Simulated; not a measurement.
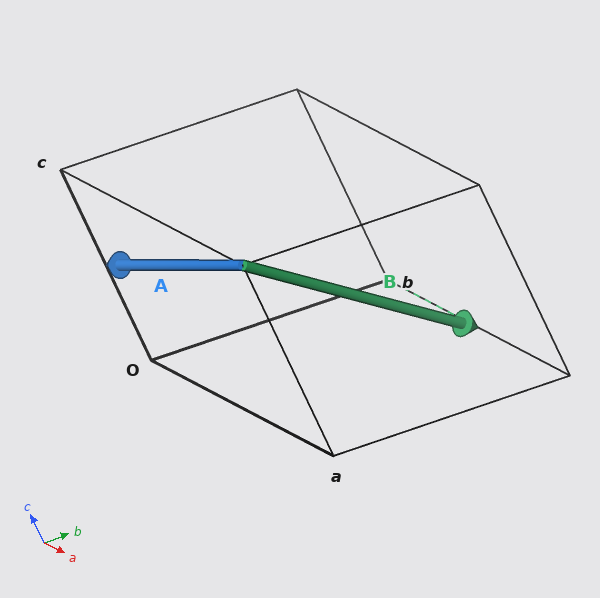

Crystal: In, the end point of a relaxation with DFT PBE, scalar-relativistic, plane waves, PAW; the starting structure was generated, so it need not be a known form of this composition. Each arrow starts at a corner of the unit cell and ends on its surface; where a tip isn't a corner, dashed lines run from it parallel to the axes. Symmetry computed with spglib at a tolerance of 0.002 Å; standard conventional cell.

a = 4.593 Å, b = 4.795 Å, c = 3.384 Å, α = 90.00°, β = 132.55°, γ = 90.00°.

> Which lattice directions are drawn?

Arrow A runs from (1, 0, 1) to (0, 0, 1/2), so [−2 0 −1]; Arrow B runs from (1, 0, 1) to (1/2, 1, 0), so [−1 2 −2].

> How long is the vector ua + vb + wc in each case, and what angles do the directions make?

A 7.335 Å; B 10.809 Å. A–B: 80.9°.

Run time: the PBE cell relaxation behind this needed 9.3 min (wall time) on one thread (processor not recorded). The program was a development build.
